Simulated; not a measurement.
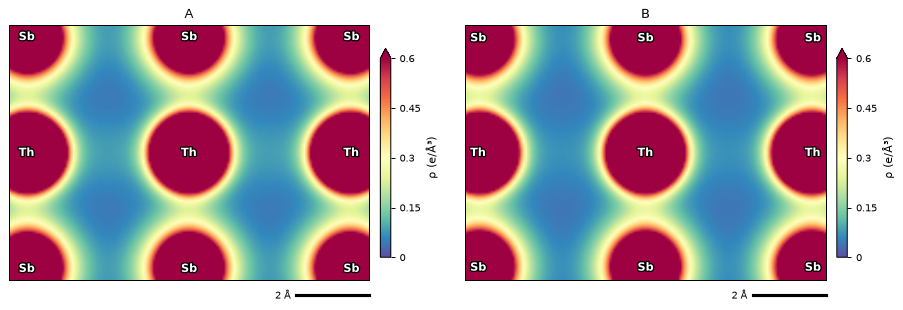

ThSb. The valence charge density (pseudo) of two cells that differ in size and shape, on the (101̄) plane of each (indices in the axes of the calculation cell), at one length scale and on one colour scale: B has 33.5 Å³ an atom and A 32.0.

Computed with an electronic-structure code, DFT PBEsol, scalar-relativistic, plane waves, PAW.

Core electrons are frozen (PAW), and the valence fields are smoothed inside the atomic spheres.

The larger cell:

```cif
data_structure
_symmetry_space_group_name_H-M 'P 1'
_symmetry_Int_Tables_number 1
_cell_length_a 4.6111
_cell_length_b 4.6111
_cell_length_c 4.4704
_cell_angle_alpha 61.004
_cell_angle_beta 61.004
_cell_angle_gamma 57.992
_cell_volume 67.09
loop_
_atom_site_label
_atom_site_type_symbol
_atom_site_fract_x
_atom_site_fract_y
_atom_site_fract_z
_atom_site_occupancy
Th1 Th 0.50000 0.50000 0.50000 1
Sb1 Sb 0.00000 0.00000 0.00000 1
```

The smaller cell: a = 4.474 Å, b = 4.474 Å, c = 4.518 Å, α = 59.67°, β = 59.67°, γ = 60.66°.

> What changes from the larger cell to the smaller?

From the larger cell to the smaller, one Th–Sb contact goes from 3.16 to 3.19 Å, and the density at its midpoint from 0.26 to 0.24 e/Å³; the pressure goes from −4.7 to −1.9 GPa.

Cost: two timed runs behind this (PBEsol single point; inputs of 2 atoms) needed 12 s of wall time each, on 2 threads of Arm Neoverse V1. Launch command: `dft run input.yaml --threads 2 --pin off --max-ram 5120MiB --backend cpu --events-out ev --progress --plain --runs-dir out`. The hosts were shared, so the times are rough. The program was a development build.
